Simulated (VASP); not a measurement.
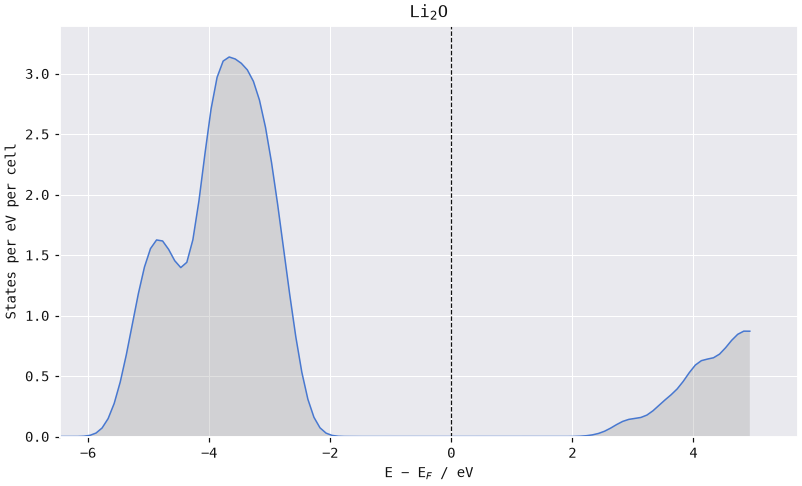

Density of states. Energies are counted from the Fermi level, put mid-gap where there is a gap. The DOS curve is built from the levels of the k mesh with Gaussians 0.55 eV wide, which also blur the band edges; ripples of that width can come from the mesh.

The material is antifluorite-type Li₂O, space group Fm-3m, 3 atoms in the primitive cell; cubic a = 4.486 Å.

Computed with VASP 6.6.1: LDA, VASP PAW LDA potentials, release 64 (O, Li_sv), no spin polarisation, no spin-orbit coupling, 10×10×10 k mesh, 520 eV cutoff, Gaussian smearing of 0.02 eV.

Question: Metal or insulator, going by the density of states?

Answer: There is a gap; over the k points computed it is 4.95 eV (indirect; the smallest direct gap on the k mesh is 5.94 eV).

Question: Where is the tallest peak of the filled states in the window?

Answer: Within the window shown, the tallest peak of the filled states lies 1.2 eV under the valence-band top, at about 3.1 states per eV and cell.

LDA, GGA and most meta-GGA functionals understate gaps. The cell was built by a generator and needn't be a form met in nature. The cell was built from a pattern and not relaxed, so its bond lengths can be off.

Cost: the LDA band structure behind this (3 atoms in its input) took 12 s (wall time) on one MPI rank of Intel Xeon 6975P-C (Granite Rapids). The command was `mpirun -np 1 vasp_std > vasp.out`. The host was shared with other jobs.
